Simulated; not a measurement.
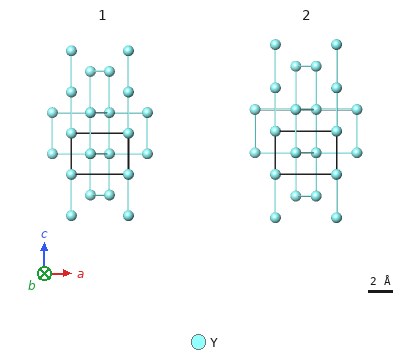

Two geometries of crystalline Y (built on the omega_191 type) (coarse preliminary run), drawn at one scale. One is the start of a relaxation, the other its converged end. The picture is a ball-and-stick view of the cell of the calculation, repeated 1 × 1 × 2 with one cell outlined, seen along the b axis.

The calculation used DFT PBE, scalar-relativistic, plane waves, PAW. Set-up: plane-wave cutoff 420 eV; k-point mesh 3 × 3 × 6; occupations gaussian; smearing width 0.1 eV; no spin polarisation; cell and atoms relaxed; force threshold 0.04 eV/Å; at most 70 steps.

Which one is relaxed?

Structure 1 is the relaxed one. Case: omega type (P6/mmm, No. 191). No atom moves by more than 0.005 Å relative to the cell. Cell: a = b 6.040 → 5.634 Å (−6.7 %), c 3.703 → 3.526 Å (−4.8 %). Volume −17.2 %. Near-neighbour distances that change, for instance: Y–Y 3.487 → 3.253 Å, Y–Y 3.703 → 3.526 Å. The space group stays P6/mmm (No. 191). After 3 accepted moves (4 points after the start) the energy has fallen by 134 meV per atom. All forces vanish by symmetry, so only the cell relaxes. The pressure goes from −5.41 to −0.03 GPa. The SCF was repeated once at an unchanged geometry on a basis and grid sized afresh for the cell, which shifted the energy by 0.1 meV per atom at most. The run took about 10 core-seconds on a shared host.
